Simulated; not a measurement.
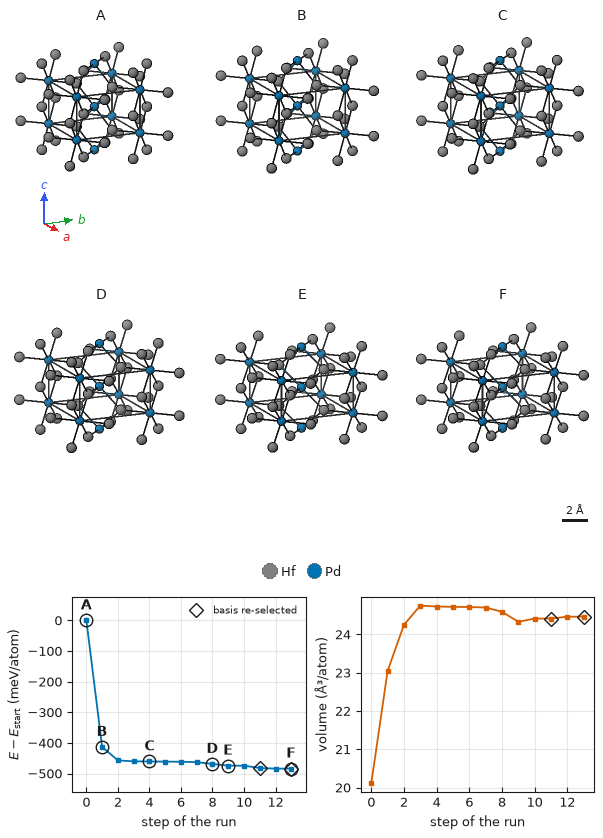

Frames of a relaxation of crystalline Hf2Pd (built on the rutile_136 type) (coarse preliminary run), marked on the history of the run. The picture is a ball-and-stick view of the cell of the calculation, seen slightly off an axis.

Case: rutile type (P4_2/mnm, No. 136).

Computed with DFT PBE, scalar-relativistic, plane waves, PAW. Set-up: plane-wave cutoff 420 eV; k-point mesh 4 × 4 × 6; occupations gaussian; smearing width 0.1 eV; no spin polarisation; cell and atoms relaxed; force threshold 0.04 eV/Å; at most 70 steps.

**What happens along the run?**

The energy falls by 484 meV per atom in 11 accepted moves (13 points after the start). The largest force component goes from 1.3 to 0.0041 eV/Å. Pressure: 35.35 GPa at the start and 0.16 GPa at the end. At 2 points the geometry stayed and the basis and grid were re-selected for the new cell (energy shift of 7.7 meV per atom at most each time). The largest moves relative to the cell, 0.21 Å, are those of Hf atoms. Pd stays in place. The drawn cell changes as follows: a = b 5.722 → 6.490 Å (+13.4 %), c 3.685 → 3.484 Å (−5.5 %); the volume changes by +21.7 %. Some distances before and after: Hf–Hf 3.140 → 3.972 Å, Hf–Hf 3.463 → 3.709 Å, Hf–Pd 2.421 → 2.642 Å, Hf–Hf 3.685 → 3.484 Å. Among the angles between lasting bonds that change: Pd–Hf–Pd 99.1° → 82.5°, Hf–Pd–Hf 80.9° → 97.5°, Hf–Pd–Hf 99.1° → 82.5°. The space group stays P4_2/mnm (No. 136). Cost: 2.8 min on 1 thread of Intel(R) Xeon(R) 6975P-C (Granite Rapids), on a shared host, peak memory 0.6 GiB. Energy changes below include the shifts from bases selected anew. From step 0 to 1: Hf atoms move most (0.05 Å), volume +14.6 %, energy −413 meV per atom. From step 1 to 4: Hf atoms move most (0.04 Å), volume +7.3 %, energy −47.2 meV per atom. From step 4 to 8: Hf atoms move most (0.06 Å), volume −0.6 %, energy −8.1 meV per atom. From step 8 to 9: Hf atoms move most (0.05 Å), volume −1.1 %, energy −5.6 meV per atom. From step 9 to 13: volume +0.5 %, energy −9.7 meV per atom.
